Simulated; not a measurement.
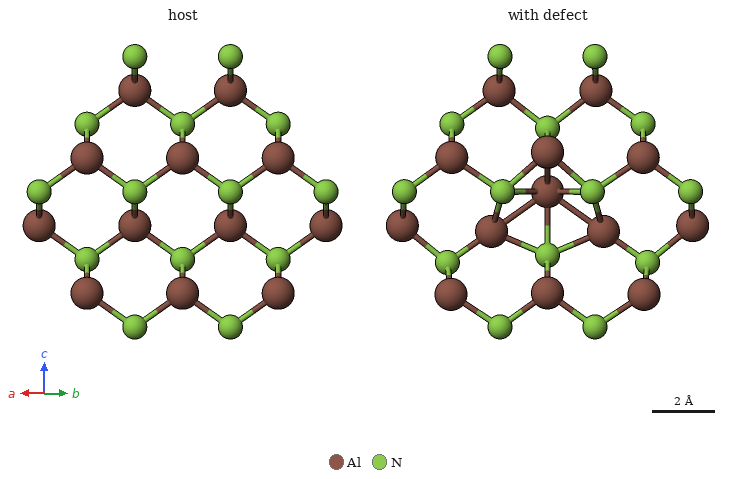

Left: perfect AlN. Right: the same region with one point defect, after relaxing the atoms in a supercell of 64 sites. A ball-and-stick model of the atoms within 5.4 Å of one point, in a slice 3.4 Å thick across the line of sight, seen along [110].

These are results of DFT, PBEsol, PAW, plane waves, not measurements. Settings: plane-wave cutoff 420 eV; k-point mesh 1 × 1 × 1; mesh shifted by (0.25, 0.25, 0.25); no spin polarisation. Fermi-Dirac smearing of 0.01 eV. A uniform background neutralises the charged cell. The axes drawn are those of the host's conventional cell.

Which defect is it?

An extra aluminium atom is put between the host's atoms (an interstitial).

The charge state of the cell is +3.

What does the relaxation do around it?

The Al atom starts at a place that has, in the undisturbed host, about 4 Al at 1.89 to 1.90 Å, 6 N at 2.18 to 2.19 Å around it and ends with 6 N at 2.05 to 2.06 Å, 4 Al at 2.22 Å. Of the host's atoms, an aluminium atom moves furthest from its site, by 0.33 Å.

Limits of the set-up: the cell is charged, on a uniform background, and energies carry no finite-size correction.

The PBEsol relaxation behind this (65 atoms in its input) took 21 s on 7 threads of Arm Neoverse V2. The command was `dft run in.yaml --threads 7 --pin off --max-ram 13300MiB --runs-dir r --events-out ev --progress --plain`. The machine was shared, and the program was a development build.
